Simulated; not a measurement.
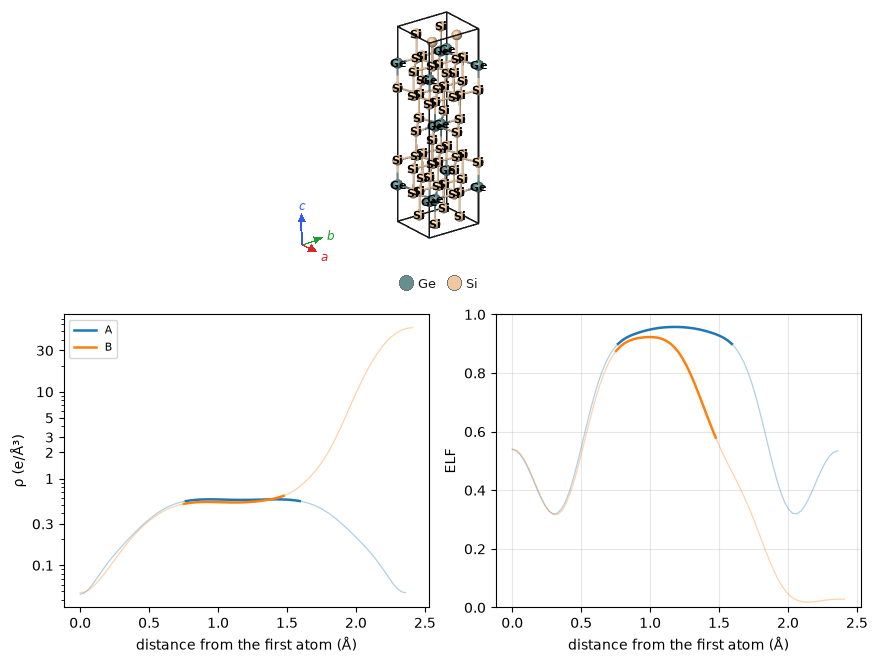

*Si₇Ge. Valence electron density and electron localisation function along straight lines between neighbouring atoms. Thin, pale parts lie inside the atomic spheres. The structure is drawn too.*

Space group C2/m (the run itself found P1); a generated structure, not necessarily the stable one.

Theory: DFT PBE, scalar-relativistic, plane waves, PAW.

The density is the valence pseudo-density of a PAW calculation; it isn't the true density close to the nuclei.

Question: Which curve belongs to which contact (Si–Ge and Si–Si)? The first atom named is at distance zero.

Answer: Curve A: Si–Si (2.36 Å): ρ at the midpoint is about 0.57 e/Å³; the ELF peaks at about 0.95 between the atoms, as expected for a shared electron pair. Curve B: Si–Ge (2.41 Å): ρ is about 0.53 e/Å³ halfway; the ELF peaks at about 0.90 between the atoms (a shared electron pair).

Timing: the PBE single point behind this (16 atoms in its input) took 58 s on 4 threads of Arm Neoverse V1, with a peak memory of 1.1 GiB. The host was shared with other jobs. The program was a development build.
